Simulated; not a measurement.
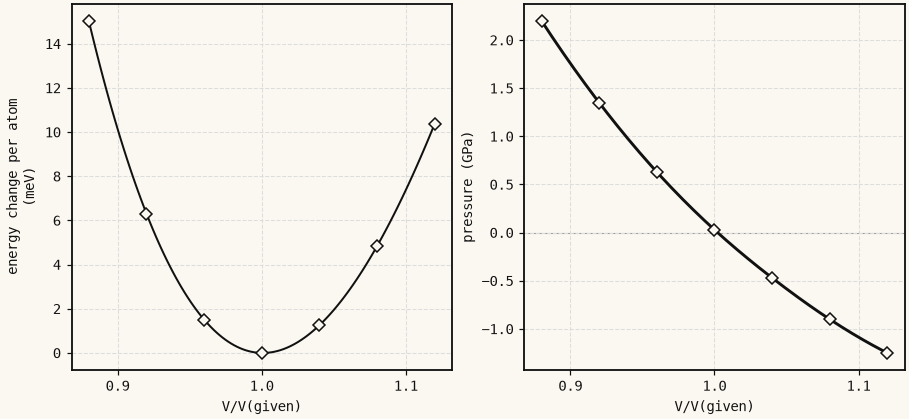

**Figure.** Energy change per atom and pressure against V/V(given) for Li, space group Fm-3m (No. 225).

V(given) is 20.15 Å³/atom.

A third-order Birch–Murnaghan fit gives V0 = 20.16 Å³/atom, B0 = 13.7 GPa and B′ = 3.3. The energy change per atom is 15.04 meV at V/V(given) 0.88 and 10.37 meV at 1.12; the lowest computed point is at V/V(given) 1.00 (0.00 meV), and no other minimum shows. The pressure falls from 2.20 GPa at V/V(given) 0.88 to −1.25 GPa at 1.12, and changes sign near 1.00.

Method: plane-wave DFT, scalar-relativistic PAW made under PBE with cores redone for the functional, no dispersion; the given relaxed cell is scaled uniformly, energy at zero smearing counts from the unscaled cell, pressure at the given Fermi-Dirac smearing is positive in compression. Level: PBEsol, no spin polarisation.

wave cutoff 420 eV; smearing width 0.1 eV; k mesh 14×14×14.

Cell as given: a = 3.054 Å, b = 3.054 Å, c = 3.054 Å, α = 60.00°, β = 60.00°, γ = 60.00°; 1 atom.

Timing: 7 timed runs behind this (PBEsol equation of state) needed 0.33 to 0.71 s of wall time each (median 0.47 s), on 2 threads (processor not recorded). The program was a development build.
